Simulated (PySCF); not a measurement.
```xyz
13

C     1.7043    0.1724    0.4991
C     0.4611    0.2071   -0.3738
C    -0.7841   -0.3093    0.3291
N    -1.9270   -0.3012   -0.5625
H     2.5846    0.5595   -0.0354
H     1.5756    0.7806    1.4092
H     1.9382   -0.8552    0.8214
H     0.6099   -0.3884   -1.2896
H     0.2751    1.2424   -0.7138
H    -0.9280    0.2732    1.2670
H    -0.6038   -1.3509    0.6492
H    -2.1662    0.6565   -0.8150
H    -2.7475   -0.6841   -0.0985
```

Geometry: PBE0-D3(BJ)/def2-SVP.

Level of theory: PySCF 2.14.0, density-fitted response routines, DFT single point, gas phase, functional wB97X.

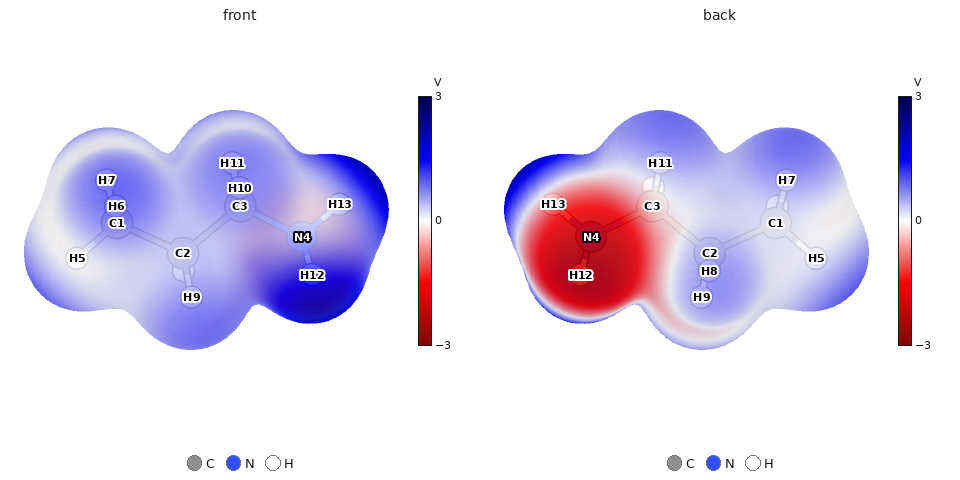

C$_{3}$H$_{9}$N (propylamine). The molecular electrostatic potential painted on the density surface at 0.004 e/bohr³, seen from the front and from behind; the colour scale runs from red (negative) to blue (positive).

**Where is the surface potential most negative and most positive?**

The most negative region (about −2.2 V) lies over N4, the most positive (about +2.0 V) over H12 and H13. N4 is a likely acceptor of a hydrogen bond.

**How polar is the molecule by this calculation?**

Its dipole moment is 1.26 D.

Time and hardware: the PySCF run behind this (13 atoms in its input) took 37 s (wall time) on one thread of Intel Xeon at 2.5 GHz, with a peak memory of 0.64 GiB. The host was shared with other jobs.
